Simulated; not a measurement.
**Photoemission of C(111) with NH2 on 25 % of the top atoms and H on the rest**

Wanted: the XPS lines and the band structure of C(111) with NH2 on 25 % of the top atoms and H on the rest.

Program: an electronic-structure code. Level of theory: DFT, PBE, plane-wave PAW, default files, scalar-relativistic. Results are calculated unless marked as measured.

## (1) The starting structure

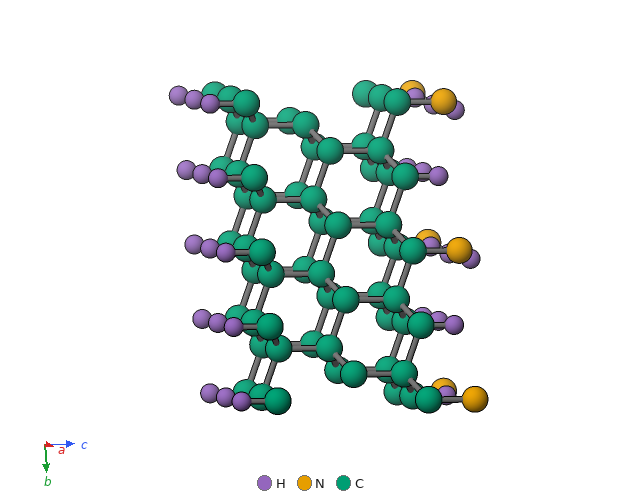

The starting structure, seen from the side, with the c axis across the page (hydrogen purple, nitrogen orange, carbon teal). 1×2×1 cells are drawn. Some periodic images of atoms are drawn too.

The cell holds 34 atoms: 9 H, 1 N and 24 C. Cell: a = 5.044 Å, b = 5.044 Å, c = 21.664 Å, α = 90.0°, β = 90.0°, γ = 60.0°. It derives from C. How the cell was made: terminated face; group: NH2; share of top atoms: 0.25; rest: H; oxygen in back bonds: 0; lower face: H. Regions: ad, 6 atoms (1 N and 5 H); L1, 4 atoms (4 C); L2, 4 atoms (4 C); L3, 4 atoms (4 C); mid, 4 atoms (4 C); rest, 12 atoms (8 C and 4 H). Vacuum lies along c.

## (2) Relaxing the atoms

Levels and vacuum steps follow bond lengths, so the atoms are relaxed first. 12 atoms are held to stand for the bulk. A dipole correction cancels the field between unlike faces.

The input, input.yaml:

```yaml
crystal:
  lattice:
    - [5.044499777, 0.0, 0.0]
    - [2.5222498885, 4.3686649563, 0.0]
    - [0.0, 0.0, 21.6636689229]
  atoms:
    - { symbol: H, position: [0.128217851, 0.068670865, 0.676878371] }
    - { symbol: H, position: [0.803111285, 0.068670865, 0.676878371] }
    - { symbol: "N", position: [0.0, 0.0, 0.653798254] }
    - { symbol: H, position: [0.5, 0.0, 0.635334161] }
    - { symbol: H, position: [0.0, 0.5, 0.635334161] }
    - { symbol: H, position: [0.5, 0.5, 0.635334161] }
    - { symbol: C, position: [0.0, 0.0, 0.588250724] }
    - { symbol: C, position: [0.5, 0.0, 0.588250724] }
    - { symbol: C, position: [0.0, 0.5, 0.588250724] }
    - { symbol: C, position: [0.5, 0.5, 0.588250724] }
    - { symbol: C, position: [0.833333333, 0.333333333, 0.564485031] }
    - { symbol: C, position: [0.333333333, 0.333333333, 0.564485031] }
    - { symbol: C, position: [0.833333333, 0.833333333, 0.564485031] }
    - { symbol: C, position: [0.333333333, 0.833333333, 0.564485031] }
    - { symbol: C, position: [0.833333333, 0.333333333, 0.493187952] }
    - { symbol: C, position: [0.333333333, 0.333333333, 0.493187952] }
    - { symbol: C, position: [0.833333333, 0.833333333, 0.493187952] }
    - { symbol: C, position: [0.333333333, 0.833333333, 0.493187952] }
    - { symbol: C, position: [0.166666667, 0.166666667, 0.469422259] }
    - { symbol: C, position: [0.666666667, 0.166666667, 0.469422259] }
    - { symbol: C, position: [0.166666667, 0.666666667, 0.469422259] }
    - { symbol: C, position: [0.666666667, 0.666666667, 0.469422259] }
    - { symbol: C, position: [0.166666667, 0.166666667, 0.398125181] }
    - { symbol: C, position: [0.666666667, 0.166666667, 0.398125181] }
    - { symbol: C, position: [0.166666667, 0.666666667, 0.398125181] }
    - { symbol: C, position: [0.666666667, 0.666666667, 0.398125181] }
    - { symbol: C, position: [0.0, 0.0, 0.374359488] }
    - { symbol: C, position: [0.5, 0.0, 0.374359488] }
    - { symbol: C, position: [0.0, 0.5, 0.374359488] }
    - { symbol: C, position: [0.5, 0.5, 0.374359488] }
    - { symbol: H, position: [0.0, 0.0, 0.323121629] }
    - { symbol: H, position: [0.5, 0.0, 0.323121629] }
    - { symbol: H, position: [0.0, 0.5, 0.323121629] }
    - { symbol: H, position: [0.5, 0.5, 0.323121629] }
kpoints:
  mp_grid: { grid: [6, 6, 1] }
scf:
  occupations: { method: fermi_dirac, width: 0.02 }
  n_extra_bands: 24
hamiltonian:
  xc: pbe
  pseudopotentials: { kind: paw }
output:
  forces: true
  write_potential: true
  volumetric_format: []
efield:
  axis: 3
  dipole_correction: true
relax:
  f_tol: 0.03
  max_steps: 70
  constraints: [{ sites: [22, 23, 24, 25, 26, 27, 28, 29, 30, 31, 32, 33] }]
```

The run is started by

```
$ dft run input.yaml --threads 4 --pin off --max-ram 11264MiB --backend cpu --events-out ev --progress --plain --runs-dir out
```

Numbers of over 12 decimals in the logs are rounded to 6 here.

The program printed:

```text
scf.n_extra_bands = 24 over 55 filled bands (N_el = 110.0): the run solves 79 bands
Engine: dft, aarch64-unknown-linux-gnu
Pseudopotentials: kind: paw
Pseudopotential: H, paw, valence charge 1, recommended cutoff 420 eV (normal), H.paw
Pseudopotential: N, paw, valence charge 5, recommended cutoff 420 eV (normal), N.paw
Pseudopotential: C, paw, valence charge 4, recommended cutoff 420 eV (normal), C.paw
Functional definition: PBE
  parameter kappa = 0.804
  parameter beta = 0.066725
  exchange = pbe_x(kappa = kappa, mu = beta*pi^2/3)
  correlation = pbe_c(beta = beta)
Crystal: 34 atoms, lattice volume = 477.418 Å³
Basis set: ecut = 420 eV, 9415 PW (Γ), exchange–correlation on 72×72×300 points (8 copies of the dense FFT grid, shifted against one another)
Bands: 79, of which v1, the nominal top of the filled ones, is band 55 counted from 1 (54 counted from 0)
Symmetry: 2 space group operations
Space group: Cm (ITA 8), of the structure as read, at distance tolerance 7.8e-5 Å
k-points: 13 of 36 (time reversal used)
Non-local potential: H, projectors of the file, l = 0: 2, l = 1: 1
Non-local potential: N, projectors of the file, l = 0: 2, l = 1: 2, l = 2: 1
Non-local potential: C, projectors of the file, l = 0: 2, l = 1: 2, l = 2: 1
PAW form: soft (Blöchl's): semilocal exchange-correlation on the pseudo side does not see the compensation charge
PAW one-centre angular grid: H, 110 points (default); XC on 64 Gauss nodes
PAW one-centre angular grid: N, 110 points (default); XC on 64 Gauss nodes
PAW one-centre angular grid: C, 110 points (default); XC on 64 Gauss nodes
Initial density: superposition of atomic densities (neutral atoms: chi_scale 0, normalization atom), corrected by the library's trained network
Initial wavefunctions: pseudopotential atomic-orbital guess
Functional: x = pbe(κ = 0.804, μ = 0.219515), c = pbe(β = 0.066725)
SCF iter   1: F=—  HF=-6548.188650 eV  |F-HF|=—  |Δ(HF+E_count)|=         —  Δρ=3.53e-3  dr2=2.14e-1  ethr=1.77e-3  p=0.136 e·Å  D=5.17e-2 V/Å  ΔV_dip=-1.12 eV  dr2_dipole=3.27e-2  V_vac-E_F(+/−)=2.41/3.53 eV  ⟨swp⟩=15.8  Hψ=8583  notcnv=0  defer=141
efield: sawtooth ramp at fractional position 0.9500 (placed from the atoms, in the widest stretch of the axis that holds none; the zero of the levels goes with the place), width 0.1000; the density the first Hamiltonian is built on has a dipole p = 0.136 e·Å; the dipole correction subtracts the counter field D = 5.17e-2 V/Å, which shifts the + side's vacuum level by -1.12 eV against the − side's; the planar-averaged density in the ramp window peaks in size at 1.4e-4 e/Å³
preconditioner: auto → Resta (q_TF=auto, 2.136 Å⁻¹)  ε∞=2.4  [insulator: Δε(μ)=2.240 eV  Ē_g=15.173 eV  σ=0.020 eV  W_gap=1.00  n_scr=80 (ndim 8)  ℏωp=17.8 eV  f_vac=0.569  D(μ)=0.00/eV (n_scr^D=0)  ε∞_Penn≈2.4  vacuum switching on, ρ_ref=1.7e-2 e/Å³]
SCF iter   2: F=—  HF=-6548.148826 eV  |F-HF|=—  |Δ(HF+E_count)|=   3.98e-2  Δρ=2.50e-3  dr2=2.54e-2  ethr=1.94e-4  p=0.044 e·Å  D=1.67e-2 V/Å  ΔV_dip=-0.36 eV  dr2_dipole=1.52e-3  V_vac-E_F(+/−)=2.32/2.68 eV  ⟨swp⟩=3.3  Hψ=1679  notcnv=0  defer=253
SCF iter   3: F=—  HF=-6548.148399 eV  |F-HF|=—  |Δ(HF+E_count)|=   4.27e-4  Δρ=1.22e-3  dr2=6.35e-3  ethr=2.31e-5  p=0.063 e·Å  D=2.39e-2 V/Å  ΔV_dip=-0.52 eV  dr2_dipole=6.42e-5  V_vac-E_F(+/−)=2.17/2.69 eV  ⟨swp⟩=3.3  Hψ=1273  notcnv=0  defer=253
SCF iter   4: F=—  HF=-6548.149249 eV  |F-HF|=—  |Δ(HF+E_count)|=   8.51e-4  Δρ=1.95e-4  dr2=3.69e-4  ethr=5.77e-6  p=0.056 e·Å  D=2.13e-2 V/Å  ΔV_dip=-0.46 eV  dr2_dipole=3.05e-5  V_vac-E_F(+/−)=2.05/2.51 eV  ⟨swp⟩=4.4  Hψ=1696  notcnv=0  defer=253
SCF iter   5: F=—  HF=-6548.149217 eV  |F-HF|=—  |Δ(HF+E_count)|=   3.21e-5  Δρ=8.36e-5  dr2=2.57e-5  ethr=3.36e-7  p=0.059 e·Å  D=2.24e-2 V/Å  ΔV_dip=-0.48 eV  dr2_dipole=9.01e-7  V_vac-E_F(+/−)=2.03/2.52 eV  ⟨swp⟩=2.1  Hψ=1548  notcnv=0  defer=253
SCF iter   6: F=-6548.149250 eV  HF=-6548.149252 eV  |F-HF|=2.03e-6  |Δ(HF+E_count)|=   3.48e-5  Δρ=3.02e-5  dr2=4.24e-6  ethr=2.05e-8  p=0.059 e·Å  D=2.23e-2 V/Å  ΔV_dip=-0.48 eV  dr2_dipole=1.35e-7  V_vac-E_F(+/−)=2.04/2.52 eV  ⟨swp⟩=12.0  Hψ=9623  notcnv=0
SCF 1 converged in 6 iterations: F = -6548.149250 eV  dr2 = 4.24e-6
  greatest PAW one-centre occupation: 0.787 electrons in one spin orbital (limit 2), on the N atom at site 2 (counted from 0), in its partial waves of l = 0
relax step   1: F+E_penalty+E_count = -6548.14924996 eV  Δ(F+E_penalty+E_count) = +0.000e0 eV  max|allowed force component| = 3.958e0 eV/Å  Δτ_max = 0.0000 Å  (6 SCF iters, dr2 threshold 2.25e-5 eV, accepted)
Initial density: handed on by an earlier stage of this run
Initial wavefunctions: those handed on with the density
iter 1 solved again at ethr=1.70e-4 eV; its pass at ethr=3.10e-3 eV (dr2=1.87e-1 eV) is discarded
SCF iter   1: F=—  HF=-6548.635006 eV  |F-HF|=—  |Δ(HF+E_count)|=         —  Δρ=8.69e-3  dr2=1.81e-1  ethr=1.70e-4  p=0.059 e·Å  D=2.23e-2 V/Å  ΔV_dip=-0.48 eV  dr2_dipole=2.54e-4  V_vac-E_F(+/−)=2.06/2.54 eV  ⟨swp⟩=1.9  Hψ=3749  notcnv=0  defer=251
efield: sawtooth ramp at fractional position 0.9500 (handed on by an earlier solve), width 0.1000; the density the first Hamiltonian is built on has a dipole p = 0.059 e·Å; the dipole correction subtracts the counter field D = 2.23e-2 V/Å, which shifts the + side's vacuum level by -0.48 eV against the − side's; the planar-averaged density in the ramp window peaks in size at 3.3e-6 e/Å³
preconditioner: auto → Resta (q_TF=auto, 2.136 Å⁻¹)  ε∞=2.4  [insulator: Δε(μ)=2.195 eV  Ē_g=14.925 eV  σ=0.020 eV  W_gap=1.00  n_scr=80 (ndim 8)  ℏωp=17.8 eV  f_vac=0.572  D(μ)=0.00/eV (n_scr^D=0)  ε∞_Penn≈2.4  vacuum switching on, ρ_ref=1.6e-2 e/Å³]
SCF iter   2: F=—  HF=-6548.594392 eV  |F-HF|=—  |Δ(HF+E_count)|=   4.06e-2  Δρ=4.06e-3  dr2=2.88e-2  ethr=1.65e-4  p=0.050 e·Å  D=1.89e-2 V/Å  ΔV_dip=-0.41 eV  dr2_dipole=2.35e-4  V_vac-E_F(+/−)=2.11/2.52 eV  ⟨swp⟩=3.0  Hψ=1525  notcnv=0  defer=251
SCF iter   3: F=—  HF=-6548.590889 eV  |F-HF|=—  |Δ(HF+E_count)|=   3.50e-3  Δρ=1.08e-3  dr2=3.01e-3  ethr=2.62e-5  p=0.039 e·Å  D=1.46e-2 V/Å  ΔV_dip=-0.32 eV  dr2_dipole=1.32e-4  V_vac-E_F(+/−)=2.14/2.46 eV  ⟨swp⟩=2.5  Hψ=1633  notcnv=0  defer=251
SCF iter   4: F=—  HF=-6548.590524 eV  |F-HF|=—  |Δ(HF+E_count)|=   3.65e-4  Δρ=2.73e-4  dr2=1.51e-4  ethr=2.74e-6  p=0.044 e·Å  D=1.68e-2 V/Å  ΔV_dip=-0.36 eV  dr2_dipole=3.78e-6  V_vac-E_F(+/−)=2.12/2.48 eV  ⟨swp⟩=2.2  Hψ=1558  notcnv=0  defer=251
[...]
preconditioner: auto → Resta (q_TF=auto, 2.136 Å⁻¹)  ε∞=2.4  [insulator: Δε(μ)=2.694 eV  Ē_g=15.028 eV  σ=0.020 eV  W_gap=1.00  n_scr=80 (ndim 8)  ℏωp=17.8 eV  f_vac=0.572  D(μ)=0.00/eV (n_scr^D=0)  ε∞_Penn≈2.4  vacuum switching on, ρ_ref=1.6e-2 e/Å³]
SCF iter   2: F=—  HF=-6548.698414 eV  |F-HF|=—  |Δ(HF+E_count)|=   4.62e-6  Δρ=9.39e-6  dr2=3.03e-7  ethr=1.28e-9  p=-0.008 e·Å  D=-3.12e-3 V/Å  ΔV_dip=0.07 eV  dr2_dipole=7.30e-11  V_vac-E_F(+/−)=2.40/2.33 eV  ⟨swp⟩=2.0  Hψ=1469  notcnv=0  defer=250
SCF iter   3: F=-6548.698414 eV  HF=-6548.698414 eV  |F-HF|=2.78e-8  |Δ(HF+E_count)|=   1.45e-7  Δρ=4.16e-6  dr2=6.94e-8  ethr=9.09e-11  p=-0.008 e·Å  D=-3.12e-3 V/Å  ΔV_dip=0.07 eV  dr2_dipole=2.26e-9  V_vac-E_F(+/−)=2.40/2.33 eV  ⟨swp⟩=10.0  Hψ=6797  notcnv=0
SCF 9 converged in 3 iterations: F = -6548.698414 eV  dr2 = 6.94e-8
relax step   9: F+E_penalty+E_count = -6548.69841431 eV  Δ(F+E_penalty+E_count) = -4.746e-7 eV  max|allowed force component| = 1.096e-2 eV/Å  Δτ_max = 0.0000 Å  (3 SCF iters, accepted)
NSCF: frozen V_eff on 13 k-points
the band table was solved once a step of the walk had ended and its energy, with any forces and stress, was formed, with the checks that follow a solve (7966 applications of the Hamiltonian). They found nothing against the state; the energy, forces and stress were not computed again (output.eigenvalues in the input reference)
WARN: The output density's exchange-correlation potential varies sharply where the density is thin. Do not read a vacuum level from v_tot or v_xc, or from such a field of the output density. On a cell that repeats whose density bears no net charge and no dipole along the vacuum's axis use v_es (v_loc + v_h of the components); under efield.dipole_correction with no amplitude use v_es + v_field, which holds any externa [...]
SCF converged after 3 iterations
Free energy (F): -6548.698414 eV
Harris-Foulkes:  -6548.698414 eV  (|F-HF|=2.78e-8)
Internal energy: -6548.698414 eV  (E = F + TS)
E sigma→0 (E₀):  -6548.698414 eV
Fermi energy:    2.851893 eV
Dipole field:    D = -0.003161 V/Å  (p = -0.008340 e·Å, saw-weighted, corrected)
Work function:   Φ+ = 2.3973 eV   Φ− = 2.3286 eV
Levels:          The Fermi level and band energies are counted from a zero that moves with the ramp; work functions are not
--- Per-component energies (eV) ---
  E_band       = -756.771853
  E_kinetic    = 2468.193299
  E_local      = -82140.180137  (includes V_loc(G=0)·N_el)
  E_nonlocal   = 701.656257
  E_hartree    = 40014.874977
  E_xc         = -1308.890540
  E_vxc        = -1630.069262  (∫ρ·V_xc dr)
  E_paw        = -2514.330146  (= ΣΔE_a)
  E_vpaw       = -186.061444  (= ΣTr[D̂ρ^β])
  E_aug_tail   = -0.011946  (compensation charges beyond the density's cutoff)
  E_efield     = 0.000013  (sawtooth field / dipole correction)
  E_vefield    = -0.064847  (∫n·V_field dr)
  E_ewald      = 36229.989808
  E_smearing   = -0.000000  (= −TS)
  E_closure    = 0.000000  (closes the sum)
  Σ components = -6548.698414   (vs F -6548.698414, Δ=0.00e0)
--- Forces (eV/Å), atoms counted from 1 ---
  atom   1  H      0.00254408     0.00596356     0.00166658
  atom   2  H     -0.00254408     0.00596356     0.00166658
  atom   3  N      0.00000000    -0.00798662    -0.01095635
  atom   4  H      0.00000000    -0.00102948     0.00073252
  atom   5  H     -0.00110510    -0.00003896     0.00288016
  atom   6  H      0.00110510    -0.00003896     0.00288016
  atom   7  C      0.00000000    -0.00049422     0.00931442
  atom   8  C      0.00000000     0.00301427    -0.00392538
  atom   9  C      0.00899588     0.00346120    -0.00204323
  atom  10  C     -0.00899588     0.00346120    -0.00204323
  atom  11  C      0.00000000    -0.00372624     0.00145584
  atom  12  C      0.00000000    -0.00407956     0.00058533
  atom  13  C     -0.00308087     0.00023521    -0.00349704
  atom  14  C      0.00308087     0.00023521    -0.00349704
  atom  15  C      0.00000000     0.00210000    -0.00011873
  atom  16  C      0.00000000     0.00075620     0.00193876
  atom  17  C     -0.00256384    -0.00208935    -0.00050420
  atom  18  C      0.00256384    -0.00208935    -0.00050420
  atom  19  C      0.00032529     0.00025694     0.00154024
  atom  20  C     -0.00032529     0.00025694     0.00154024
  atom  21  C      0.00000000    -0.00179549    -0.00158455
  atom  22  C      0.00000000     0.00180323    -0.00028668
  atom  23  C     -0.01578030    -0.01447012    -0.91761855
  atom  24  C      0.01578030    -0.01447012    -0.91761855
  atom  25  C      0.00000000     0.01612978    -0.90866523
  atom  26  C      0.00000000     0.00751170    -0.81376010
  atom  27  C      0.00000000     0.00102370     0.75713374
  atom  28  C      0.00000000     0.00111889     0.78088227
  atom  29  C     -0.00015179    -0.00055455     0.78793762
  atom  30  C      0.00015179    -0.00055455     0.78793762
  atom  31  H      0.00000000    -0.00094823     0.11008078
  atom  32  H      0.00000000    -0.00126228     0.11145163
  atom  33  H     -0.00136087     0.00105973     0.11244814
  atom  34  H      0.00136087     0.00105973     0.11244814
  max |Σ_I F_I| component: 2.17e-4 eV/Å
--- Band table (eV; the first three rows and the last of 13) ---
  k-point 0: bands = [... 51 lower, 0.4095, 0.5153, 1.4685, 1.5027, 4.1978, 4.3980, 5.5425, 6.2007, ... 20 higher]
  k-point 1: bands = [... 51 lower, 0.0638, 0.1003, 0.8119, 1.2095, 4.3823, 4.5578, 5.7288, 6.3867, ... 20 higher]
  k-point 2: bands = [... 51 lower, -0.6341, -0.3341, 0.1362, 0.5558, 4.8797, 5.0293, 6.2548, 6.5245, ... 20 higher]
  k-point 12: bands = [... 51 lower, -0.8013, -0.5869, -0.2257, 0.2476, 5.4964, 5.5233, 6.3354, 6.4325, ... 20 higher]
--- Relaxed structure (9 steps of the walk, 8 accepted, 0 SCFs on fresh bases) ---
  F+E_penalty+E_count = -6548.69841431 eV   max|allowed force component| = 1.096e-2 eV/Å
  atoms:
    - { symbol: H, position: [0.115804, 0.089475, 0.675499] }
    - { symbol: H, position: [0.794722, 0.089475, 0.675499] }
    - { symbol: N, position: [0.010816, -0.021631, 0.657799] }
    - { symbol: H, position: [0.501474, -0.00294752, 0.638052] }
    - { symbol: H, position: [0.000390876, 0.504218, 0.638071] }
    - { symbol: H, position: [0.495391, 0.504218, 0.638071] }
    - { symbol: C, position: [0.000609533, -0.00121907, 0.589582] }
    - { symbol: C, position: [0.500212, -0.000424488, 0.587048] }
    - { symbol: C, position: [0.000173593, 0.499276, 0.587208] }
    - { symbol: C, position: [0.500550, 0.499276, 0.587208] }
    - { symbol: C, position: [0.833478, 0.333043, 0.564961] }
    - { symbol: C, position: [0.333409, 0.333182, 0.564547] }
    - { symbol: C, position: [0.833965, 0.832500, 0.564973] }
    - { symbol: C, position: [0.333535, 0.832500, 0.564973] }
    - { symbol: C, position: [0.833803, 0.332395, 0.493322] }
    - { symbol: C, position: [0.333452, 0.333095, 0.493088] }
    - { symbol: C, position: [0.833828, 0.833794, 0.493324] }
    - { symbol: C, position: [0.332378, 0.833794, 0.493324] }
    - { symbol: C, position: [0.166579, 0.166610, 0.469427] }
    - { symbol: C, position: [0.666811, 0.166610, 0.469427] }
    - { symbol: C, position: [0.166669, 0.666662, 0.469454] }
    - { symbol: C, position: [0.666686, 0.666629, 0.469685] }
    - { symbol: C, position: [0.1666666665, 0.166666667, 0.398125181] }
    - { symbol: C, position: [0.666667, 0.166666667, 0.398125181] }
    - { symbol: C, position: [0.1666666665, 0.666666667, 0.398125181] }
    - { symbol: C, position: [0.666667, 0.666666667, 0.398125181] }
    - { symbol: C, position: [0.0, 0.0, 0.374359] }
    - { symbol: C, position: [0.500000, 0.0, 0.374359] }
    - { symbol: C, position: [0.0, 0.5, 0.374359] }
    - { symbol: C, position: [0.500000, 0.5, 0.374359] }
    - { symbol: H, position: [0.0, 0.0, 0.323121629] }
    - { symbol: H, position: [0.500000, 0.0, 0.323121629] }
    - { symbol: H, position: [0.0, 0.5, 0.323121629] }
    - { symbol: H, position: [0.500000, 0.5, 0.323121629] }
```

Wall time 88 s (4 threads of Arm Neoverse V2, shared host); peak memory 1.2 GiB.

(Part 1 of 3 ends here.)

[Logs are printed without paths, hosts, clocks, repeated set-up lines and the standing remarks that a program may print on its own settings, such as how far it seeks lower states.]

[Hosts, paths, dates, database ids (printed as entryN), source tags and the programs' standing remarks are cut or masked in the printed files.]

[Maps of the electrostatic potential energy from the program leave out the sawtooth potential of an applied field or a dipole correction, so their vacuum need not be flat; work functions include it.]
